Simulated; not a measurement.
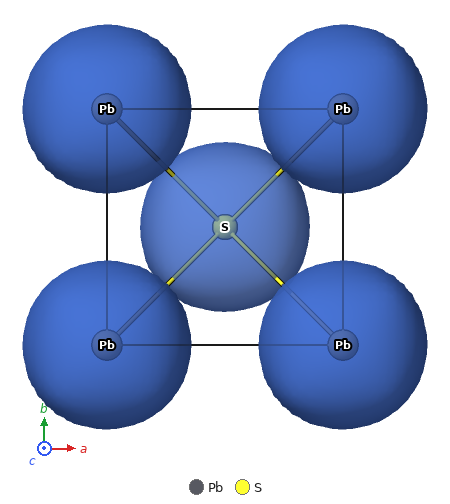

Figure. PbS. Isosurface of the valence electron density at 0.2 e/Å³ (blue), seen along the c axis. Sticks mark near contacts.

Space group Pm-3m; started from the CsCl prototype, which need not be the ambient phase.

The calculation used DFT, HSE06 with spin-orbit coupling, plane waves, PAW.

```xyz
2
Lattice="3.6351 0.0000 0.0000 0.0000 3.6351 0.0000 0.0000 0.0000 3.6351" Properties=species:S:1:pos:R:3 pbc="T T T"
Pb    0.0000    0.0000    0.0000
S     1.8176    1.8176    1.8176
```

How is the density connected at this value?

At this value the density breaks into separate islands; it holds about 85 % of the electrons treated as valence (semicore included). It bridges none of the near contacts. It is pinched off along the sampled Pb–S (3.15 Å) contacts. On the grid the lowest density along these lines, outside the cores, is 0.16 e/Å³ (Pb–S, 3.15 Å).

Cost: the run behind this (2 atoms in its input) needed 89 s on 2 threads of Arm Neoverse V1, with a peak memory of 1.2 GiB. The host was shared with other jobs. The program was a development build.
